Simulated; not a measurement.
System: LaTe, space group Pm-3m (No. 221) (cell built by us, not taken from a database).

Starting cell:
```cif
data_structure
_symmetry_space_group_name_H-M 'P 1'
_symmetry_Int_Tables_number 1
_cell_length_a 3.9384
_cell_length_b 3.9384
_cell_length_c 3.9384
_cell_angle_alpha 90.000
_cell_angle_beta 90.000
_cell_angle_gamma 90.000
_cell_volume 61.09
loop_
_atom_site_label
_atom_site_type_symbol
_atom_site_fract_x
_atom_site_fract_y
_atom_site_fract_z
_atom_site_occupancy
La1 La 0.00000 0.00000 0.00000 1
Te1 Te 0.50000 0.50000 0.50000 1
```

Input of one of the runs behind the figure:
```
crystal:
  lattice:
    - [3.9644758249, 0.0, 0.0]
    - [0.0, 3.9644758249, 0.0]
    - [0.0, 0.0, 3.9644758249]
  atoms:
    - { symbol: La, position: [0.0, 0.0, 0.0] }
    - { symbol: Te, position: [0.5, 0.5, 0.5] }
basis:
  ecutwfc: 420
  ecutrho_ratio: 4
kpoints:
  mp_grid: { grid: [10, 10, 10] }
hamiltonian:
  xc: pbe
scf:
  occupations: { method: gaussian, width: 0.05 }
output:
  forces: true
  stress: true
  eigenvalues: true
```

Command:
```bash
dft run input.yaml --threads 2 --pin off --max-ram 2662MiB --backend cpu --events-out ev --progress --plain --runs-dir out
```

Computed with an electronic-structure code: plane-wave density functional theory, PAW datasets, Gaussian smearing 0.05 eV: equation of state, the given cell scaled in volume with shape and atoms relaxed at each volume (as far as symmetry leaves them free); third-order Birch-Murnaghan fit. Level: PBE, no spin polarisation.

PAW set soft_2; wave cutoff 420 eV; k mesh 10×10×10.

V(given) is 30.54 Å³/atom.

What does the calculation give for the energy above the given cell and pressure against V/V(given)? The V/V(given) takes the values 0.945, 0.960, 0.980, 1.000, 1.020, 1.040, 1.070, 1.100.

A third-order Birch–Murnaghan fit gives V0 = 30.51 Å³/atom, B0 = 58 GPa and B′ = 4.4. The energy above the given cell is 17.72 meV/atom at V/V(given) 0.945 and 47.57 meV/atom at 1.100; the lowest computed point is at V/V(given) 1.000 (0.00 meV/atom), and no other minimum shows. The pressure falls from 3.621 GPa at V/V(given) 0.945 to −4.519 GPa at 1.100, and changes sign near 0.999. The solid is metallic at every point.

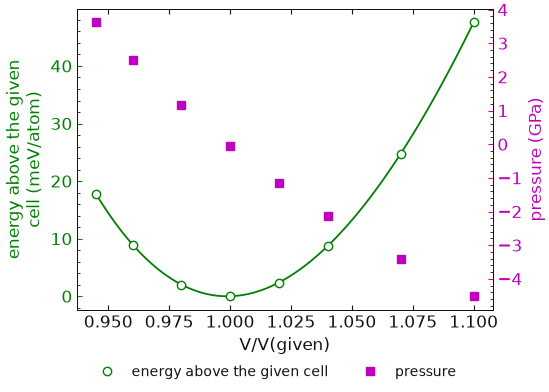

Timing: 8 of the runs behind this (PBE single point; inputs of 2 atoms) took 1.6 to 9.5 s of wall time each (median 1.7 s), on 2 threads of Arm Neoverse V2. The hosts were shared with other jobs. The program was a development build.
